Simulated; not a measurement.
System: LiVO₂, space group R-3m, 8 atoms in the cell.

```cif
data_structure
_symmetry_space_group_name_H-M 'R-3m:H'
_symmetry_Int_Tables_number 166
_cell_length_a 2.7991
_cell_length_b 2.7991
_cell_length_c 15.2948
_cell_angle_alpha 90.000
_cell_angle_beta 90.000
_cell_angle_gamma 120.000
_cell_volume 103.78
loop_
_atom_site_label
_atom_site_type_symbol
_atom_site_symmetry_multiplicity
_atom_site_Wyckoff_symbol
_atom_site_fract_x
_atom_site_fract_y
_atom_site_fract_z
_atom_site_occupancy
V1 V 3 b 0.66667 0.33333 0.83333 1
Li1 Li 3 a 0.00000 0.00000 0.00000 1
O1 O 6 c 0.33333 0.66667 0.90167 1
```

DFT with r2SCAN, PAW plane waves, spin-polarised, 5×8×4 k mesh, 500 eV cutoff, Fermi-Dirac smearing of 0.084 eV.

What does the calculation give for the electronic structure? The path is Γ–T–H2–H0–L–Γ–S0–S2–F–Γ.

The material is gapped. The gap along this path is 0.35 eV and indirect, from the valence-band top between Γ and S0 to the conduction-band bottom at Γ; the smallest direct gap is 0.51 eV, between F and Γ. The top valence band spans 0.8 eV and the lowest conduction band 0.6 eV. The direct gaps are 1.02 eV at T, 0.90 eV at Γ and 1.02 eV at L.

The run kept no symmetry, so the electronic state (orbital or magnetic order) can be less symmetric than the lattice. The structure was built from a prototype or by substitution, so it need not be a known phase. The atoms aren't at rest in this cell (largest force 3.4 eV/Å), so the relaxed material can differ. The cell is at 24 GPa in this functional.

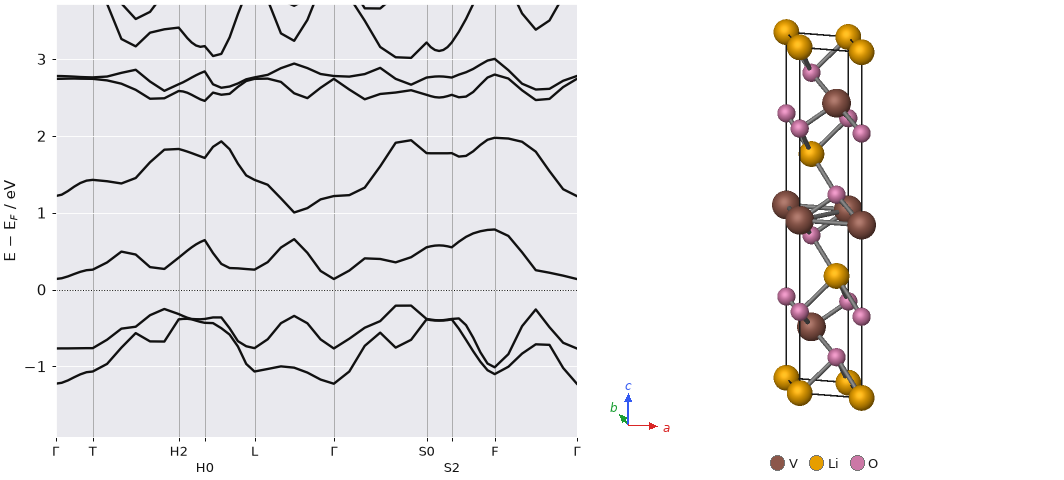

Band structure, beside the structure. Energies are counted from the Fermi level. The path runs straight from each named point to the next. The path has few k points, so lines between them are rough.

The run behind this (8 atoms in its input) took 3.3 min of wall time on one thread (processor not recorded). The program was a development build.
